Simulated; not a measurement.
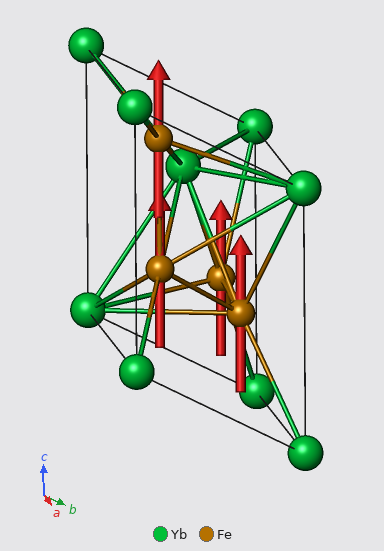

Ball-and-stick representation of a periodic structure, projected slightly off an axis. The cell (the run's own, in a reduced setting) is drawn as a box. Arrows are the site magnetic moments above 0.25 μB; longer means larger, and red and blue are up and down (without spin-orbit coupling the axis itself is arbitrary).

This is the lowest state found for YbFe₂. Electronic-structure method: DFT, PAW plane waves, PBE+U. Parameters: cutoff 420 eV, k-points about 0.37 Å⁻¹ apart, Fermi-Dirac smearing of 0.1 eV, U = 3.06 eV and J = 0.46 eV on Fe d, U = 7.42 eV and J = 0.69 eV on Yb f, collinear spins.

What do the arrows say about the order?

Ferromagnetic (within this cell). Site moments: 4 Fe +2.4 to +2.5 μB. The net spin moment of the whole cell is 9.7 μB.

The model is a known structure type with the cell strained and the atoms shaken on purpose; its atoms and cell weren't optimised. An electronic-structure calculation with the program was run on it.

At this level of theory the cell isn't at rest (compressed, at 26 GPa and force components up to 0.8 eV/Å), so its distances can differ from those at equilibrium, the more so the softer the solid, and its magnetic state may change on relaxation.

The run behind this (6 atoms in its input) took 3.6 min of wall time on one thread (processor not recorded). The program was a development build.
